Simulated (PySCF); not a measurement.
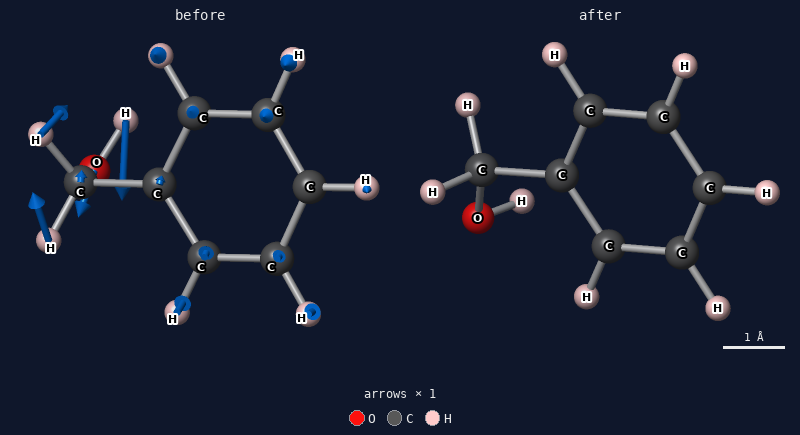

The structure of C$_{7}$H$_{8}$O before (left) and after (right) a relaxation, at one scale. The blue arrows give the displacements, at their true length.

The picture is a ball-and-stick view, seen at a tilt.

The start comes from GFN2-xTB. Its atoms were then displaced at random by about 0.01 Å.

Method: PBE0-D3(BJ)/def2-SVP geometry optimisation, gas phase in PySCF 2.14.0, density-fitted response routines. 

Q: Summarise the run.

A: The atom that moves furthest after the best rigid fit is an H atom (1.35 Å). By element the largest moves are H 1.35 Å, O 0.84 Å, C 0.34 Å. Some distances before and after: C–C 1.348 → 1.393 Å, C–H 1.051 → 1.093 Å, C–C 1.371 → 1.395 Å, C–C 1.419 → 1.398 Å. Bond angles that change, for instance: O–C–C 110.9° → 113.8°, C–C–C 116.1° → 118.9°, C–C–H 116.2° → 118.7°. Among other motions, torsion angles change about C–C by about 60°. The energy falls by 5.76 kcal/mol in 21 geometry steps.

The PBE0-D3(BJ)/def2-SVP geometry optimisation behind this (16 atoms in its input) needed 2.2 min (wall time) on one thread of Intel Xeon 6975P-C, with a peak memory of 0.61 GiB. The host was shared with other jobs, which can slow a run.
